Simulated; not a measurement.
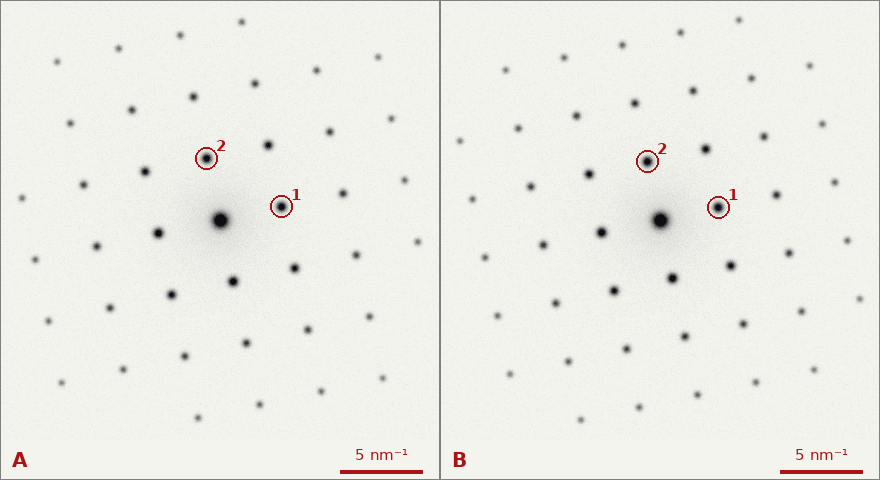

Kinematic electron diffraction patterns (300 kV, B = 0.5 Å², same scale) along [110] of the run's own cell, for the start and the end of one relaxation of SrPt2 with DFT PBE, scalar-relativistic, plane waves, PAW. k mesh 16×16×16. The start is a generated model structure, and the relaxation ends in the nearest stationary point of its symmetry, not necessarily the ground state. Spot 1 is -1 1 0 and spot 2 is 0 0 1 in both.

Start structure:

```
CELL_PARAMETERS angstrom
-1.93261 1.93261 4.38271
1.93261 -1.93261 4.38271
1.93261 1.93261 -4.38271
ATOMIC_POSITIONS crystal
Sr 0.00000 0.00000 0.00000
Pt 0.66343 0.66343 0.00000
Pt 0.33657 0.33657 0.00000
```

Which pattern belongs to the start structure, and which to the relaxed one?

B is the start: its cell gives d(1) = 2.733 Å, d(2) = 2.733 Å and an angle of 90.0°. A is the relaxed structure, with d(1) = 2.588 Å (-5.3 %), d(2) = 2.588 Å (-5.3 %) and 90.0°.

Summarise the relaxation behind the change.

The volume changed by +5.9 % to 23.12 Å³ an atom; with the mean shift removed, the atoms moved by up to 0.56 Å relative to the cell; the space group stayed I4/mmm (No. 139); the free energy fell by 300 meV an atom. Relaxed cell: a = 5.786 Å, b = 5.786 Å, c = 5.786 Å, α = 143.12°, β = 143.12°, γ = 53.15°.

Run time: the PBE cell relaxation behind this (3 atoms in its input) needed 6.6 min of wall time on one thread of Arm Neoverse V2, with a peak memory of 0.75 GiB. Command: `dft run input.yaml --threads 1 --pin off --max-ram 2560MiB --backend cpu --events-out ev --progress --plain --runs-dir out`. The host was shared with other jobs. The program was a development build.
